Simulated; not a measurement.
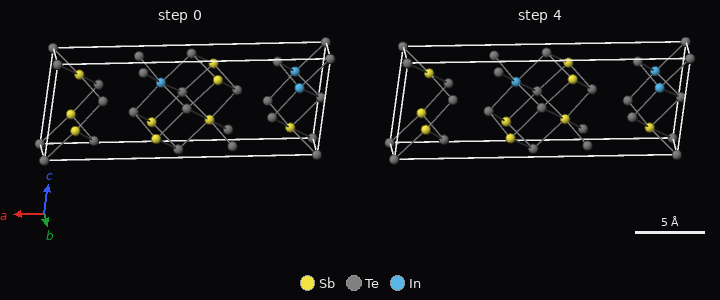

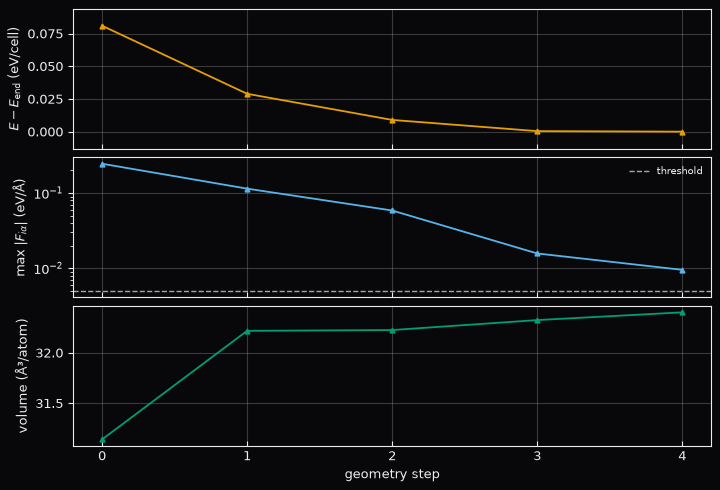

First and last geometry of a relaxation of solid InSb3Te6 (built on the tetradymite host type), with the history of the run. Style: ball-and-stick. Shown: the conventional cell (2 times the calculation's cell), from a free direction. Lengths and directions refer to the drawn axes.

Level of theory: DFT, r2SCAN+rVV10, plane waves, PAW.

Input file:
```yaml
crystal:
  lattice:
    - [9.9878563163, -2.1404572821, -0.1115599257]
    - [9.9878563163, 2.1404572821, -0.1115599257]
    - [-0.8907288133, 0.0, 7.2932209183]
  atoms:
    - { symbol: Sb, position: [0.9010234615, 0.9010234615, 0.2995344326] }
    - { symbol: Sb, position: [0.6000549787, 0.6000549787, 0.1988670664] }
    - { symbol: Te, position: [0.1842236514, 0.1842236514, 0.3964316799] }
    - { symbol: Te, position: [0.3155318112, 0.3155318112, 0.105136128] }
    - { symbol: Te, position: [0.0008070233, 0.0008070233, -0.0026962148] }
    - { symbol: Sb, position: [0.4025754149, 0.4025754149, 0.8000702937] }
    - { symbol: In, position: [0.0985105224, 0.0985105224, 0.6980336245] }
    - { symbol: Te, position: [0.6802359417, 0.6802359417, 0.8922063761] }
    - { symbol: Te, position: [0.8145308139, 0.8145308139, 0.6044967069] }
    - { symbol: Te, position: [0.5025063809, 0.5025063809, 0.5079199466] }
kpoints:
  mp_grid: { grid: [6, 6, 4] }
hamiltonian:
  xc: r2scan
  dispersion: rvv10
scf:
  occupations: { method: fermi_dirac, width: 0.02 }
relax:
  f_tol: 0.005
  cell: {}
```

Command:
```bash
dft run input.yaml --threads 4 --pin off --max-ram 6451MiB --backend cpu --events-out ev --progress --plain --runs-dir out
```

Q: What do the curves and the structures tell?

A: The run was cut off at its time limit before it had confirmed the relaxation, so the last structure need not be the relaxed one. The energy falls by 81.0 meV per cell of the calculation in 4 geometry steps. The largest force component goes from 0.25 to 0.0095 eV/Å. The pressure goes from 0.74 to 0.02 GPa. Te8 moves most relative to the cell: 0.15 Å along [−2 0 −1]. By element the largest moves are Te 0.15 Å, Sb 0.08 Å, In 0.08 Å. Cell: a 19.977 → 20.711 Å (+3.7 %), b 4.281 → 4.278 Å (−0.1 %), c 7.347 → 7.373 Å (+0.3 %), β 97.6° → 97.3°. Volume +4.0 %. Some distances before and after: Sb2–Te10 3.182 → 3.220 Å, Sb1–Te5 3.174 → 3.211 Å, Sb1–Te10 3.196 → 3.229 Å, Sb1–Te9 3.005 → 2.979 Å. The space group stays Cm (No. 8). The run took 7.6 min on 4 threads of Arm Neoverse V1, with other jobs on the host, peak memory 2.3 GiB.
